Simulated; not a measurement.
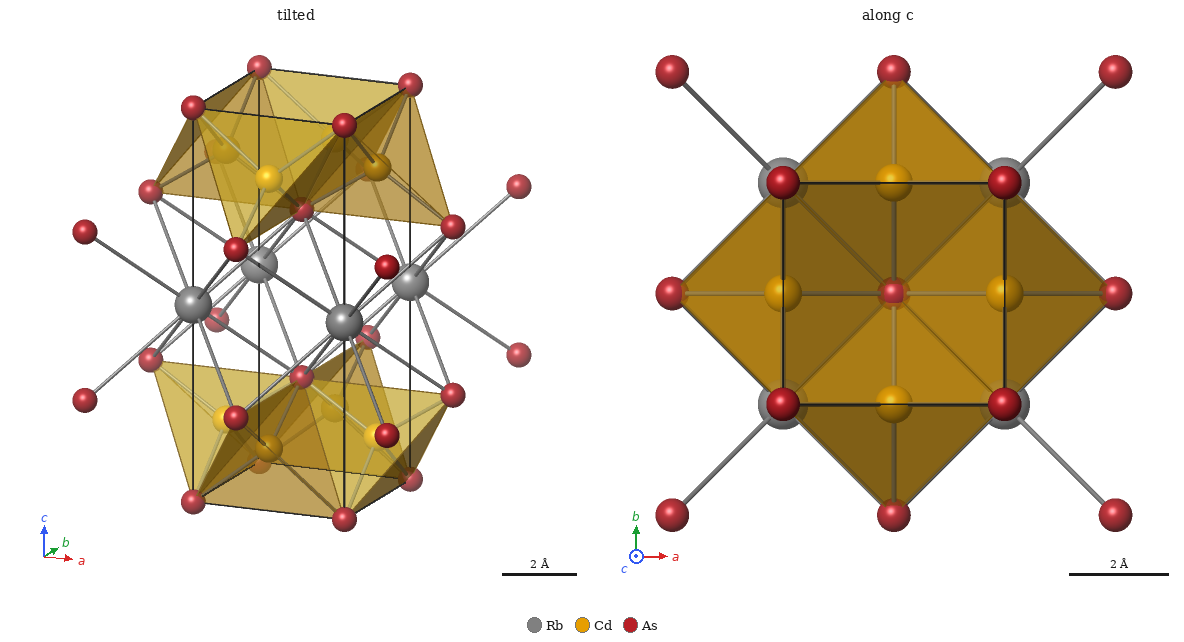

The crystal in a polyhedral representation, seen slightly off an axis and along the c axis. Atoms at the boundary of the conventional unit cell (the box) are drawn once for each face, edge or corner they touch. A few atoms beyond the faces are included. Cell: a = 4.50 Å, b = 4.50 Å, c = 11.17 Å, α = 90.00°, β = 90.00°, γ = 90.00°.

The geometry is that of a generated cell, made by putting these elements into a known structure type (the compound may or may not exist in this form), without relaxation. It went into a calculation with the program.

> Explain the picture.

Its composition is RbCd$_{4}$As$_{3}$. Space group: P4/mmm (No. 123). Lattice: primitive tetragonal. It has 8 atoms to the cell (1 Rb, 4 Cd, 3 As). The polyhedra are CdAs4 tetrahedra; they share corners and edges. The neighbours of Rb are eight As in a cubic arrangement at about 4.0 Å. About every Cd there are four As in a distorted tetrahedral arrangement at about 2.7 to 2.9 Å. As takes two kinds of site: 2h with four Rb and four Cd (about 4.0 Å to Rb, 2.7 Å to Cd); 1a with eight Cd in a cubic arrangement at about 2.9 Å. With all bonds counted the structure is a three-dimensional framework. Leaving out the bonds to Rb, what remains is Cd4As3 layers parallel to (001).

All computed values are from DFT, PAW plane waves, r2SCAN. Settings: 500 eV cutoff, 6×6×3 k-mesh, Gaussian smearing of 0.041 eV, no spin polarisation.

> What is the band gap, if any?

A semiconductor at this level, with a gap of 0.52 eV on the k-mesh.

> What are the atomic charges by Bader's partition?

Rb +0.83 e; Cd +0.51 e; As -1.00 to -0.94 e.

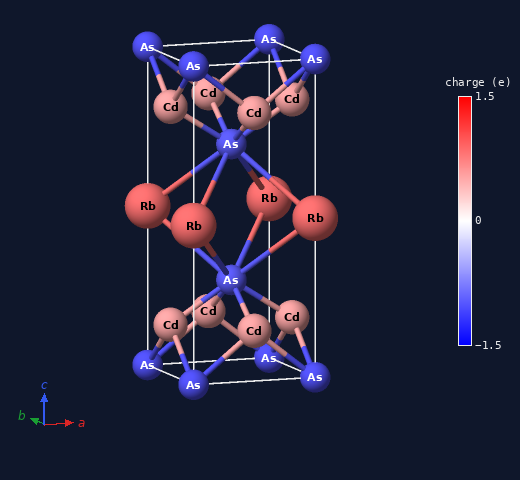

The atoms coloured by those charges. The run's cell of 8 atoms is drawn.

> Is the structure in equilibrium?

No. The largest force is 0.57 eV/Å, on As. The pressure is 0.7 GPa, so the cell would expand.

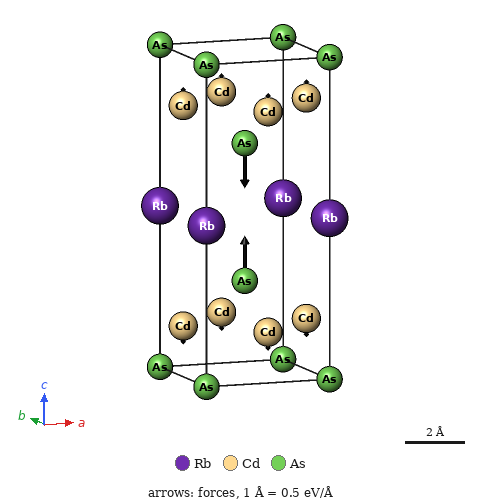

The forces as arrows. The run's cell of 8 atoms is drawn.
